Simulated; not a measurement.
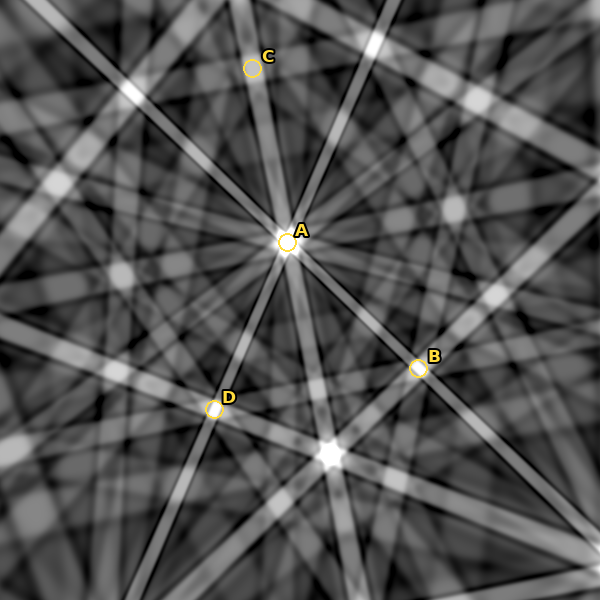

Simulated Kikuchi (electron backscatter) pattern at 20 kV: kinematic bands of width 2θ(Bragg) in gnomonic projection, seen from the camera side; the frame spans ±42° from its centre. Crystal: Ru, space group Fd-3m (No. 227), a = 5.45 Å. Structure: the input geometry of an electronic-structure calculation (not necessarily at equilibrium); the starting structure was generated, so it need not be a known form of this composition.

Pole A is [110] and pole B is [211].

Index the poles C and D.

C is [33-2], 25.2° from A and 52.5° from B. D is [121], 30.0° from A and 33.6° from B.

Which band joins A and B, and how wide is it?

It comes from the planes common to both zones. The strongest order is 1 -1 -1 with d = 3.149 Å, so the band is 2θ = 1.6° wide (λ = 0.0859 Å). Other orders of the same planes (3 -3 -3) lie on the same centre line with other widths.

Timing: a run of the calculation behind this (2 atoms in its input) took 6.1 s of wall time on 2 threads of Intel Xeon Platinum 8259CL (Skylake/Cascade Lake), with a peak memory of 0.48 GiB. The host was shared with other jobs. The program was a development build.
